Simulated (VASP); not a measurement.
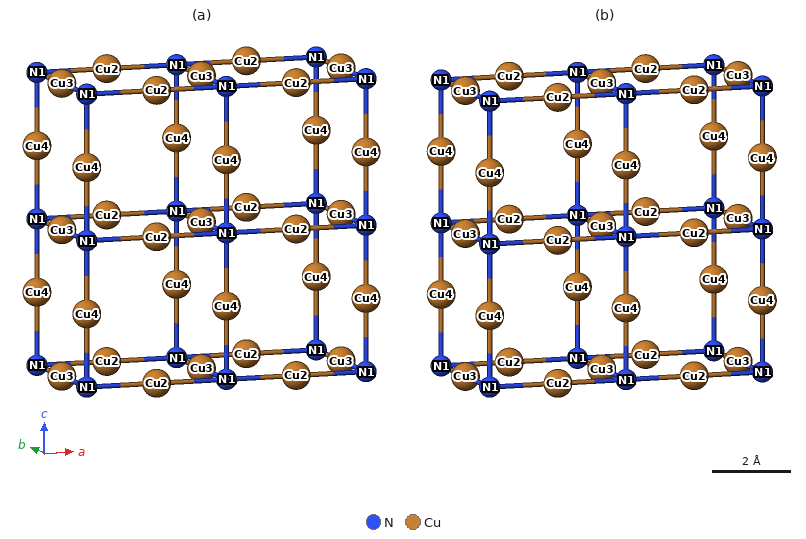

The structure of a crystal of Cu₃N (a generated structure, set up in Pm-3m) before (left) and after (right) a relaxation, at one scale.

The picture is a ball-and-stick view of the cell of the calculation, repeated 2 × 1 × 2 with one cell outlined, seen slightly off an axis.

The run lets cell and atoms move.

Theory: Kohn-Sham DFT of a periodic cell, LDA, VASP PAW LDA potentials, recommended in VASP.

Input
```
SYSTEM = Cu3N
PREC = Accurate
ENCUT = 600
EDIFF = 1E-7
ISMEAR = 0
SIGMA = 0.15
LREAL = .FALSE.
LASPH = .TRUE.
NELM = 60
ALGO = Fast
ISIF = 3
LWAVE = .FALSE.
LCHARG = .FALSE.
GGA = CA
IBRION = 2
NSW = 40
EDIFFG = -0.02
```

Launched with:
```bash
cat potpaw_LDA.64/N/POTCAR potpaw_LDA.64/Cu/POTCAR > POTCAR
mpirun -np 1 vasp_std > vasp.out
```

What changed between the two?

Answer. The energy falls by 29.9 meV per atom in 11 geometry steps. All forces vanish by symmetry, so only the cell relaxes. The pressure goes from −9.04 to −0.18 GPa. No atom moves by more than 0.005 Å relative to the cell. Cell: a = b = c 3.820 → 3.729 Å (−2.4 %). Volume −7.0 %. Among the contacts that change: Cu2–Cu3 2.701 → 2.637 Å, N1–Cu2 1.910 → 1.865 Å. The space group stays Pm-3m (No. 221).

The LDA cell relaxation behind this (4 atoms in its input) needed 5 min on one MPI rank of AMD EPYC 9R45 (Zen 5). The host was shared, so the time is rough.
